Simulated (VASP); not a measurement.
Geometry relaxation, with input and output: MgO

MgO (F-43m, 2 atoms in the cell), computed with DFT, plane waves, PAW, settings varied from a LDA run (VASP 6.6.1).

The structure was built on a prototype by a generator. The geometry comes from this level: PBE.

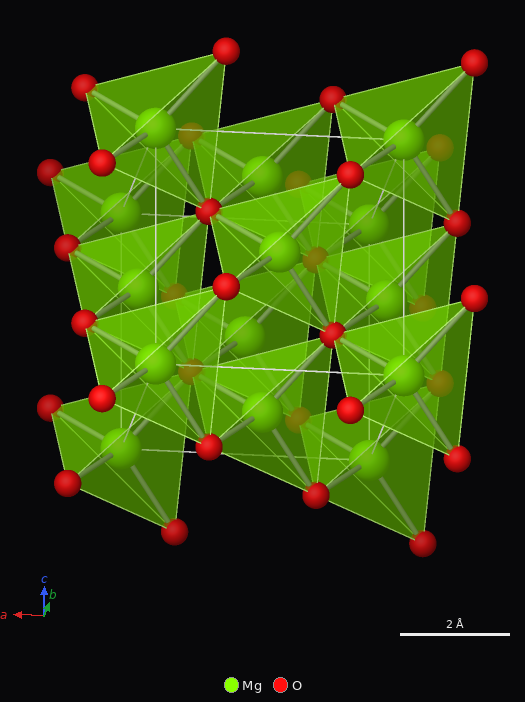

**Figure 1.** The starting structure (polyhedral view of the cell 4 times as large as that of the calculation, set on its symmetry axes, seen at an oblique angle; polyhedra are completed across the faces of the cell).

## INCAR
```
ENCUT = 600.000000
SIGMA = 0.020000
EDIFF = 1.00e-07
GGA = CA
PREC = Accurate
IBRION = 2
ISMEAR = -1
NBANDS = 11
NELM = 120
NSW = 40
LCHARG = .FALSE.
LWAVE = .FALSE.
LREAL = .FALSE.
ISIF = 2
EDIFFG = 0.001
LASPH = .FALSE.
```

## KPOINTS
```
KPOINTS created by Atomic Simulation Environment
0
Gamma
8 8 8
0 0 0
```

## POSCAR
```
Mg O
 1.0000000000000000
     0.0000000000000000    2.3060412378642976    2.3060412378642976
     2.3060412378642976    0.0000000000000000    2.3060412378642976
     2.3060412378642976    2.3060412378642976    0.0000000000000000
 Mg  O
   1   1
Cartesian
  0.0000000000000000  0.0000000000000000 -0.0000000000000000
  1.1530206189321488  1.1530206189321488  1.1530206189321488
```

Run on 1 CPU thread, shared host.

Run as:
```bash
mpirun -np 1 vasp_std
```

## OSZICAR
```
N       E                     dE             d eps       ncg     rms          rms(c)
DAV:   1     0.178001439567E+02    0.17800E+02   -0.47495E+03   678   0.705E+02
DAV:   2    -0.141970816662E+02   -0.31997E+02   -0.31035E+02   719   0.143E+02
DAV:   3    -0.151863910786E+02   -0.98931E+00   -0.98819E+00   786   0.229E+01
DAV:   4    -0.151893542252E+02   -0.29631E-02   -0.29631E-02   695   0.144E+00
DAV:   5    -0.151893660046E+02   -0.11779E-04   -0.11779E-04   780   0.857E-02    0.808E+00
DAV:   6    -0.131340281127E+02    0.20553E+01   -0.13714E+01   704   0.189E+01    0.292E+00
DAV:   7    -0.130600082161E+02    0.74020E-01   -0.18469E-01   686   0.316E+00    0.148E+00
DAV:   8    -0.130259470846E+02    0.34061E-01   -0.66421E-02   689   0.245E+00    0.339E-01
DAV:   9    -0.130251865663E+02    0.76052E-03   -0.57717E-04   763   0.188E-01    0.221E-01
DAV:  10    -0.130247884822E+02    0.39808E-03   -0.81299E-04   683   0.261E-01    0.161E-02
DAV:  11    -0.130247837975E+02    0.46847E-05   -0.23660E-05   719   0.242E-02    0.636E-03
DAV:  12    -0.130247838583E+02   -0.60806E-07   -0.33896E-07   725   0.380E-03
   1 F= -.13024784E+02 E0= -.13024784E+02  d E =-.130248E+02
```

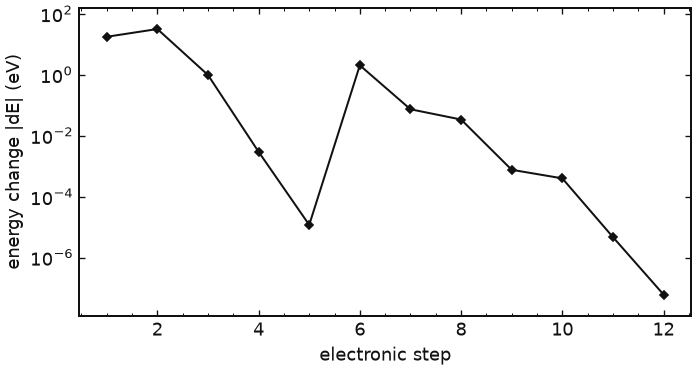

**Figure 2.** Convergence of the self-consistent field: energy change |dE| against the electronic step. It takes 12 electronic steps. The density is held fixed in the first few steps, and dE rises again when its update begins.

## Parts of OUTCAR
```
k-points           NKPTS =     29   k-points in BZ     NKDIM =     29   number of bands    NBANDS=     11

   NELECT =       8.0000    total number of electrons

   dimension x,y,z NGX =    28 NGY =   28 NGZ =   28
   dimension x,y,z NGXF=    56 NGYF=   56 NGZF=   56

  energy-cutoff  :      600.00
  volume of cell :       24.53
      direct lattice vectors                 reciprocal lattice vectors
     0.000000000  2.306041238  2.306041238    -0.216821795  0.216821795  0.216821795
     2.306041238  0.000000000  2.306041238     0.216821795 -0.216821795  0.216821795
     2.306041238  2.306041238  0.000000000     0.216821795  0.216821795 -0.216821795

 k-points in reciprocal lattice and weights: KPOINTS created by Atomic Simulation Env
   0.00000000  0.00000000  0.00000000       0.002
   0.12500000  0.00000000  0.00000000       0.016
   0.25000000  0.00000000  0.00000000       0.016
   0.37500000  0.00000000  0.00000000       0.016
   0.50000000  0.00000000  0.00000000       0.008
   0.12500000  0.12500000  0.00000000       0.012
   0.25000000  0.12500000  0.00000000       0.047
   0.37500000  0.12500000  0.00000000       0.047
   0.50000000  0.12500000  0.00000000       0.047
  -0.37500000  0.12500000  0.00000000       0.047
  -0.25000000  0.12500000  0.00000000       0.047
  -0.12500000  0.12500000  0.00000000       0.023
   0.25000000  0.25000000  0.00000000       0.012
   0.37500000  0.25000000  0.00000000       0.047
   0.50000000  0.25000000  0.00000000       0.047
  -0.37500000  0.25000000  0.00000000       0.047
  -0.25000000  0.25000000  0.00000000       0.023
   0.37500000  0.37500000  0.00000000       0.012
   0.50000000  0.37500000  0.00000000       0.047
  -0.37500000  0.37500000  0.00000000       0.023
   0.50000000  0.50000000  0.00000000       0.006
   0.37500000  0.25000000  0.12500000       0.047
   0.50000000  0.25000000  0.12500000       0.094
  -0.37500000  0.25000000  0.12500000       0.047
   0.50000000  0.37500000  0.12500000       0.047
  -0.37500000  0.37500000  0.12500000       0.094
  -0.25000000  0.37500000  0.12500000       0.047
  -0.37500000  0.50000000  0.12500000       0.023
  -0.25000000  0.50000000  0.25000000       0.012

 E-fermi :   0.7479

 k-point     1 :       0.0000    0.0000    0.0000
  band No.  band energies     occupation
      1     -15.2254      2.00000
      2       0.2862      2.00000
      3       0.2862      2.00000
      4       0.2862      2.00000
      5       3.6626      0.00000
      6      16.4583      0.00000
      7      16.4583      0.00000
      8      16.4583      0.00000
      9      20.0555      0.00000
     10      20.0561      0.00000
     11      20.0960      0.00000

 k-point     2 :       0.1250    0.0000    0.0000
  band No.  band energies     occupation
      1     -15.1348      2.00000
      2      -0.4074      2.00000
      3       0.2582      2.00000
      4       0.2582      2.00000
      5       4.4781      0.00000
      6      15.2003      0.00000
      7      16.4035      0.00000
      8      16.4035      0.00000
      9      18.4825      0.00000
     10      18.4825      0.00000
     11      19.4280      0.00000

 k-point     3 :       0.2500    0.0000    0.0000
  band No.  band energies     occupation
      1     -14.9072      2.00000
      2      -1.5492      2.00000
      3       0.1915      2.00000
      4       0.1915      2.00000
      5       5.9820      0.00000
      6      12.9850      0.00000
      7      15.5660      0.00000
      8      15.5660      0.00000
      9      18.8752      0.00000
     10      18.8752      0.00000
     11      18.9643      0.00000

 k-point     4 :       0.3750    0.0000    0.0000
  band No.  band energies     occupation
      1     -14.6655      2.00000
      2      -2.4146      2.00000
      3       0.1266      2.00000
      4       0.1266      2.00000
      5       7.5068      0.00000
      6      10.9505      0.00000
      7      14.7235      0.00000
      8      14.7235      0.00000
      9      19.0743      0.00000
     10      20.3125      0.00000
     11      20.3125      0.00000

 k-point     5 :       0.5000    0.0000    0.0000
  band No.  band energies     occupation
      1     -14.5608      2.00000
      2      -2.7338      2.00000
      3       0.1002      2.00000
      4       0.1002      2.00000
      5       8.6777      0.00000
      6       9.5924      0.00000
      7      14.4200      0.00000
      8      14.4200      0.00000
      9      19.2869      0.00000
     10      21.2572      0.00000
     11      21.2572      0.00000

 k-point     6 :       0.1250    0.1250    0.0000
  band No.  band energies     occupation
      1     -15.1049      2.00000
      2      -0.4459      2.00000
      3       0.1699      2.00000
      4       0.1699      2.00000
      5       4.7037      0.00000
      6      15.4374      0.00000
      7      16.1763      0.00000
      8      16.2262      0.00000
      9      16.2262      0.00000
     10      20.4871      0.00000
     11      21.3235      0.00000

 k-point     7 :       0.2500    0.1250    0.0000
  band No.  band energies     occupation
      1     -14.9239      2.00000
      2      -1.2731      2.00000
      3       0.0624      2.00000
      4       0.0878      2.00000
      5       5.8495      0.00000
      6      13.5226      0.00000
      7      14.7599      0.00000
      8      15.8812      0.00000
      9      17.0129      0.00000
     10      20.3798      0.00000
     11      20.9093      0.00000

 k-point     8 :       0.3750    0.1250    0.0000
  band No.  band energies     occupation
      1     -14.6865      2.00000
      2      -2.1032      2.00000
      3      -0.0525      2.00000
      4      -0.0017      2.00000
      5       7.2260      0.00000
      6      11.5001      0.00000
      7      14.0469      0.00000
      8      15.2123      0.00000
      9      18.1631      0.00000
     10      20.9093      0.00000
     11      21.1599      0.00000

 k-point     9 :       0.5000    0.1250    0.0000
  band No.  band energies     occupation
      1     -14.5341      2.00000
      2      -2.5407      2.00000
      3      -0.2051      2.00000
      4       0.0122      2.00000
      5       8.5922      0.00000
      6       9.8492      0.00000
      7      13.7831      0.00000
      8      14.7283      0.00000
      9      19.4210      0.00000
     10      21.2442      0.00000
     11      21.5323      0.00000

 k-point    10 :      -0.3750    0.1250    0.0000
  band No.  band energies     occupation
      1     -14.5685      2.00000
      2      -2.4438      2.00000
      3      -0.2718      2.00000
      4       0.0963      2.00000
      5       8.2532      0.00000
      6      10.3017      0.00000
      7      13.7979      0.00000
      8      14.7269      0.00000
      9      20.1498      0.00000
     10      20.2303      0.00000
     11      21.1722      0.00000

 k-point    11 :      -0.2500    0.1250    0.0000
  band No.  band energies     occupation
      1     -14.7658      2.00000
      2      -1.8612      2.00000
      3      -0.1951      2.00000
      4       0.2043      2.00000
      5       6.8417      0.00000
      6      12.2172      0.00000
      7      14.0576      0.00000
      8      15.3212      0.00000
      9      18.3710      0.00000
     10      20.0492      0.00000
     11      21.0301      0.00000

 k-point    12 :      -0.1250    0.1250    0.0000
  band No.  band energies     occupation
      1     -14.9986      2.00000
      2      -1.0346      2.00000
      3       0.0240      2.00000
      4       0.2727      2.00000
      5       5.4349      0.00000
      6      14.3300      0.00000
      7      14.7817      0.00000
      8      16.5078      0.00000
      9      17.1343      0.00000
     10      19.1722      0.00000
     11      21.2995      0.00000

 k-point    13 :       0.2500    0.2500    0.0000
  band No.  band energies     occupation
      1     -14.8066      2.00000
      2      -1.4498      2.00000
      3      -0.0999      2.00000
      4      -0.0999      2.00000
      5       6.2731      0.00000
      6      12.7138      0.00000
      7      14.2919      0.00000
      8      16.0842      0.00000
      9      16.0842      0.00000
     10      21.7768      0.00000
     11      22.8653      0.00000

 k-point    14 :       0.3750    0.2500    0.0000
  band No.  band energies     occupation
      1     -14.6177      2.00000
      2      -1.8914      2.00000
      3      -0.3246      2.00000
      4      -0.2017      2.00000
      5       6.9464      0.00000
      6      11.7177      0.00000
      7      13.5655      0.00000
      8      15.8717      0.00000
      9      16.6073      0.00000
     10      22.4654      0.00000
     11      22.9038      0.00000

 k-point    15 :       0.5000    0.2500    0.0000
  band No.  band energies     occupation
      1     -14.4670      2.00000
      2      -2.1299      2.00000
      3      -0.7309      2.00000
      4      -0.1904      2.00000
      5       7.7474      0.00000
      6      10.8641      0.00000
      7      13.2237      0.00000
      8      15.4371      0.00000
      9      17.4639      0.00000
     10      22.4829      0.00000
     11      23.7505      0.00000

 k-point    16 :      -0.3750    0.2500    0.0000
  band No.  band energies     occupation
      1     -14.4497      2.00000
      2      -2.0866      2.00000
      3      -1.0265      2.00000
      4      -0.0715      2.00000
      5       8.4396      0.00000
      6      10.3389      0.00000
      7      13.0027      0.00000
      8      15.1350      0.00000
      9      18.7392      0.00000
     10      20.8960      0.00000
     11      23.9839      0.00000

 k-point    17 :      -0.2500    0.2500    0.0000
  band No.  band energies     occupation
      1     -14.5763      2.00000
      2      -2.0043      2.00000
      3      -0.7914      2.00000
      4       0.0923      2.00000
      5       7.9761      0.00000
      6      11.1045      0.00000
      7      12.9926      0.00000
      8      15.1197      0.00000
      9      19.1733      0.00000
     10      20.1111      0.00000
     11      23.2357      0.00000

 k-point    18 :       0.3750    0.3750    0.0000
  band No.  band energies     occupation
      1     -14.4967      2.00000
      2      -2.0393      2.00000
      3      -0.3540      2.00000
      4      -0.3540      2.00000
      5       6.6058      0.00000
      6      11.5703      0.00000
      7      13.5857      0.00000
      8      16.2092      0.00000
      9      16.2092      0.00000
     10      22.2451      0.00000
     11      23.8914      0.00000

 k-point    19 :       0.5000    0.3750    0.0000
  band No.  band energies     occupation
      1     -14.3958      2.00000
      2      -2.0863      2.00000
      3      -0.6842      2.00000
      4      -0.3801      2.00000
      5       6.7445      0.00000
      6      11.4354      0.00000
      7      13.4849      0.00000
      8      16.0745      0.00000
      9      16.3414      0.00000
     10      22.4672      0.00000
     11      24.2954      0.00000

 k-point    20 :      -0.3750    0.3750    0.0000
  band No.  band energies     occupation
      1     -14.3770      2.00000
      2      -1.7805      2.00000
      3      -1.3452      2.00000
      4      -0.2671      2.00000
      5       7.4900      0.00000
      6      11.1334      0.00000
      7      13.1360      0.00000
      8      15.6541      0.00000
      9      16.9970      0.00000
     10      22.5856      0.00000
     11      23.9027      0.00000

 k-point    21 :       0.5000    0.5000    0.0000
  band No.  band energies     occupation
      1     -14.3650      2.00000
      2      -2.2097      2.00000
      3      -0.4551      2.00000
      4      -0.4551      2.00000
      5       6.2986      0.00000
      6      11.4591      0.00000
      7      13.6821      0.00000
      8      16.3123      0.00000
      9      16.3123      0.00000
     10      21.5916      0.00000
     11      26.0960      0.00000

 k-point    22 :       0.3750    0.2500    0.1250
  band No.  band energies     occupation
      1     -14.7381      2.00000
      2      -1.7293      2.00000
      3      -0.3121      2.00000
      4       0.0549      2.00000
      5       6.8231      0.00000
      6      12.3284      0.00000
      7      13.6212      0.00000
      8      15.6040      0.00000
      9      17.3186      0.00000
     10      21.0412      0.00000
     11      22.6382      0.00000

 k-point    23 :       0.5000    0.2500    0.1250
  band No.  band energies     occupation
      1     -14.5442      2.00000
      2      -2.1127      2.00000
      3      -0.6135      2.00000
      4      -0.0667      2.00000
      5       7.8972      0.00000
      6      10.9453      0.00000
      7      13.2101      0.00000
      8      15.0731      0.00000
      9      18.4985      0.00000
     10      21.0663      0.00000
     11      23.1051      0.00000

 k-point    24 :      -0.3750    0.2500    0.1250
  band No.  band energies     occupation
      1     -14.4613      2.00000
      2      -2.2612      2.00000
      3      -0.7172      2.00000
      4      -0.1379      2.00000
      5       8.5431      0.00000
      6      10.1484      0.00000
      7      13.1988      0.00000
      8      14.8702      0.00000
      9      19.4303      0.00000
     10      20.4760      0.00000
     11      23.5387      0.00000

 k-point    25 :       0.5000    0.3750    0.1250
  band No.  band energies     occupation
      1     -14.4727      2.00000
      2      -1.9991      2.00000
      3      -0.6275      2.00000
      4      -0.3638      2.00000
      5       7.2271      0.00000
      6      11.4179      0.00000
      7      13.2375      0.00000
      8      15.3138      0.00000
      9      17.3171      0.00000
     10      22.4600      0.00000
     11      23.4599      0.00000

 k-point    26 :      -0.3750    0.3750    0.1250
  band No.  band energies     occupation
      1     -14.3900      2.00000
      2      -1.8441      2.00000
      3      -1.1185      2.00000
      4      -0.4372      2.00000
      5       7.7060      0.00000
      6      11.1785      0.00000
      7      13.0996      0.00000
      8      14.7362      0.00000
      9      18.3196      0.00000
     10      21.5336      0.00000
     11      24.2116      0.00000

 k-point    27 :      -0.2500    0.3750    0.1250
  band No.  band energies     occupation
      1     -14.4205      2.00000
      2      -1.8208      2.00000
      3      -1.2303      2.00000
      4      -0.2784      2.00000
      5       8.1259      0.00000
      6      10.8909      0.00000
      7      12.8588      0.00000
      8      14.8195      0.00000
      9      19.4844      0.00000
     10      19.9853      0.00000
     11      25.1269      0.00000

 k-point    28 :      -0.3750    0.5000    0.1250
  band No.  band energies     occupation
      1     -14.3616      2.00000
      2      -1.9878      2.00000
      3      -0.7514      2.00000
      4      -0.6162      2.00000
      5       6.9450      0.00000
      6      11.4668      0.00000
      7      13.5760      0.00000
      8      14.9353      0.00000
      9      17.3595      0.00000
     10      22.8090      0.00000
     11      23.5471      0.00000

 k-point    29 :      -0.2500    0.5000    0.2500
  band No.  band energies     occupation
      1     -14.3581      2.00000
      2      -1.4673      2.00000
      3      -1.3440      2.00000
      4      -0.7636      2.00000
      5       7.7224      0.00000
      6      11.4774      0.00000
      7      13.4942      0.00000
      8      13.6531      0.00000
      9      19.8232      0.00000
     10      20.2336      0.00000
     11      24.2576      0.00000

  Total       -1.2761490     -1.2761490     -1.2761490      0.0000000      0.0000000      0.0000000
  in kB      -83.3644279    -83.3644279    -83.3644279      0.0000000      0.0000000      0.0000000
  external PRESSURE =     -83.3644279 kB  Pullay stress =       0.0000000 kB

 POSITION                                       TOTAL-FORCE (eV/Angst)
 -----------------------------------------------------------------------------------
      0.00000      0.00000      0.00000        -0.000000     -0.000000     -0.000000
      1.15302      1.15302      1.15302         0.000000      0.000000      0.000000
 -----------------------------------------------------------------------------------
    total drift:                                0.000000      0.000000      0.000000

  FREE ENERGIE OF THE ION-ELECTRON SYSTEM (eV)
  ---------------------------------------------------
  free  energy   TOTEN  =       -13.0247838583 eV

  energy  without entropy=      -13.0247838583  energy(sigma->0) =      -13.02478386
```

## CONTCAR
```
Mg O
   1.00000000000000
     0.0000000000000000    2.3060412378642976    2.3060412378642976
     2.3060412378642976    0.0000000000000000    2.3060412378642976
     2.3060412378642976    2.3060412378642976    0.0000000000000000
  Mg              O
     1     1
Direct
     0.0000000000000000    0.0000000000000000    0.0000000000000000
     0.2500000000000000    0.2500000000000000    0.2500000000000000

  0.00000000E+00  0.00000000E+00  0.00000000E+00
  0.00000000E+00  0.00000000E+00  0.00000000E+00
```

## Results in brief

| quantity | value |
| --- | --- |
| outcome | converged |
| space group (tolerance 0.01 Å) | F-43m (216) |
| electrons treated | 8 |
| free energy | −13.0248 eV |
| Fermi energy | 0.748 eV |
| pressure | −8.34 GPa |
| final volume | 24.53 Å³ |
| largest force (length of the vector) at the end | under 0.001 eV/Å |
| final cell | a = 3.261 Å, b = 3.261 Å, c = 3.261 Å, α = 60.00°, β = 60.00°, γ = 60.00° |
| wall time | 4.4 s |
| peak memory | 0.14 GiB |

## Notes

Settings noted for this run: ISIF = 2; EDIFFG = 0.001; LASPH = .FALSE.. The cell is under a tension of 8.3 GPa at this level, so it is not at its volume of zero pressure.

Hardware used: one MPI rank of Intel Xeon 6975P-C. The machine was shared with other jobs.
